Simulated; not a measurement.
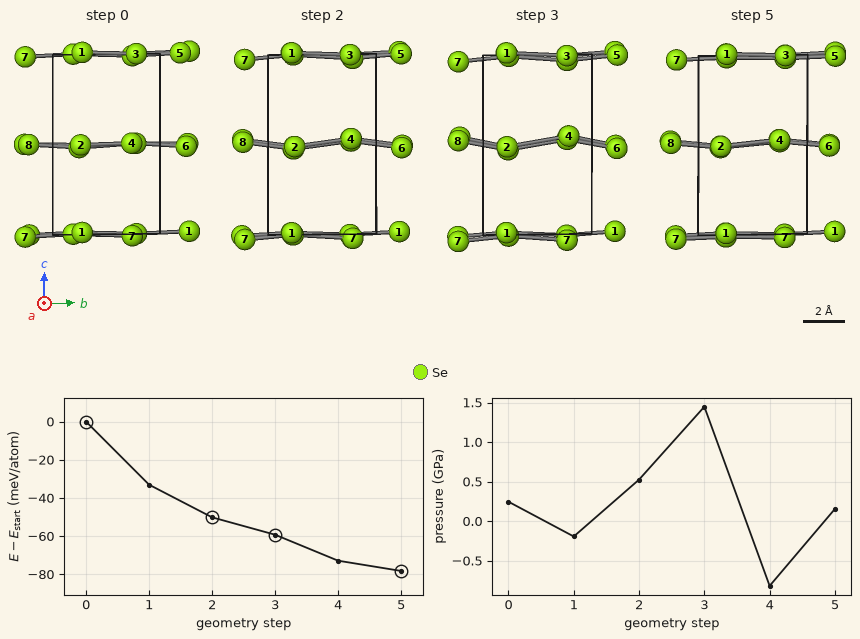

Frames of a relaxation of a crystal of Se (a generated structure, set up in P1) (coarse preliminary run), marked on the history of the run. The picture is a ball-and-stick view of the cell of the calculation, seen along the a axis.

Level of theory: DFT PBE, scalar-relativistic, plane waves, PAW. Set-up: plane-wave cutoff 420 eV; k-point mesh 4 × 4 × 4; occupations gaussian; smearing width 0.2 eV; no spin polarisation; cell and atoms relaxed; force threshold 0.025 eV/Å; at most 60 steps.

**Describe the path.**

The run was cut off at its time limit before it had confirmed the relaxation, so the last structure need not be the relaxed one. The energy falls by 78.2 meV per atom in 5 geometry steps. Largest force component: 0.7 eV/Å at the start, 0.18 eV/Å at the end. Pressure: 0.25 GPa at the start and 0.16 GPa at the end. Se5 moves most relative to the cell: 0.38 Å roughly along [−1 3 −1]. Cell: a 5.333 → 5.402 Å (+1.3 %), b 5.284 → 5.369 Å (+1.6 %), c 8.881 → 8.836 Å (−0.5 %), α 89.3° → 89.0°, β 89.4° → 89.7°, γ 89.7° → 89.3°. Volume +2.4 %. Among the contacts that change: Se2–Se4 2.523 → 2.914 Å, Se2–Se4 (another image) 2.762 → 2.484 Å, Se3–Se7 2.683 → 2.960 Å, Se2–Se6 2.683 → 2.953 Å. Bond angles that change, for instance: Se1–Se5–Se7 102.6° → 89.2°, Se3–Se1–Se5 78.2° → 90.7°, Se1–Se5–Se7 77.8° → 89.5°. The space group stays P1 (No. 1). From step 0 to 2: Se1 moves most (0.32 Å), volume −0.3 %, energy −50.1 meV per atom. From step 2 to 3: Se4 moves most (0.19 Å), volume +0.9 %, energy −9.1 meV per atom. From step 3 to 5: Se4 moves most (0.29 Å), volume +1.7 %, energy −19.0 meV per atom.

Limits of the set-up: layers or molecules are held without a dispersion correction, so any spacing between them is unreliable.

The PBE cell relaxation behind this (8 atoms in its input) was stopped at its time limit after 6.5 min of wall time on one thread of Intel Xeon at 2.7 GHz, with a peak memory of 0.75 GiB. Command: `dft run input.yaml --threads 1 --pin off --max-ram 2560MiB --backend cpu --events-out ev --progress --plain --runs-dir out`. The host was shared, and the program was a development build.
